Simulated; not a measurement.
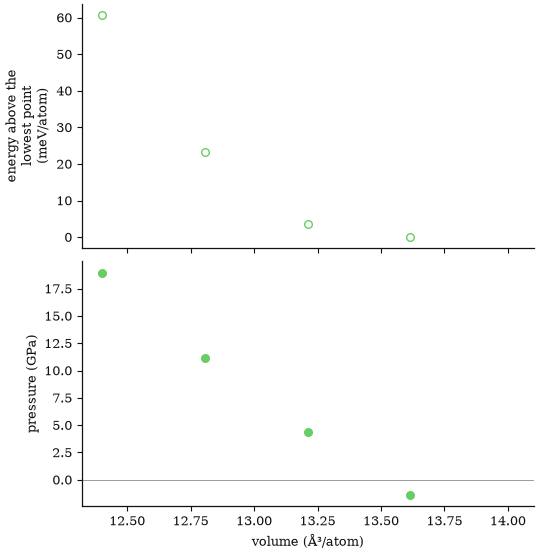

The figure shows the energy above the lowest point and pressure against volume for LuN, space group Fm-3m (No. 225) (one of a set of cubic test structures, which need not be the stable phase).

Method: equation of state of a cubic crystal from periodic Kohn-Sham density functional theory without spin; pressure corrected for the finite basis (development build). Level: HSE06.

| setting | value |
| --- | --- |
| structure type | rock salt |
| atoms in cell | 2 |
| space group number | 225 |
| lattice centring | face-centred primitive |
| k mesh | 4×4×4 |
| occupation method | Fermi–Dirac |
| occupation width | 0.05 eV |
| wave cutoff | 420 eV |
| datasets | soft-1 PAW |
| density tolerance | 1e-10 eV |
| bands | 19 |
| density cutoff ratio | 4 |
| search for lower states | default |
| exchange singularity | Wigner-Seitz |

The point at volume 14.02 Å³/atom is left out of the plot. What does the calculation give there?

| volume (Å³/atom) | energy above the lowest point (meV/atom) | pressure (GPa) |
| --- | --- | --- |
| 14.02 | 10.0 | −6.3 |

Caveats: coarse k-mesh, values are not converged in k.
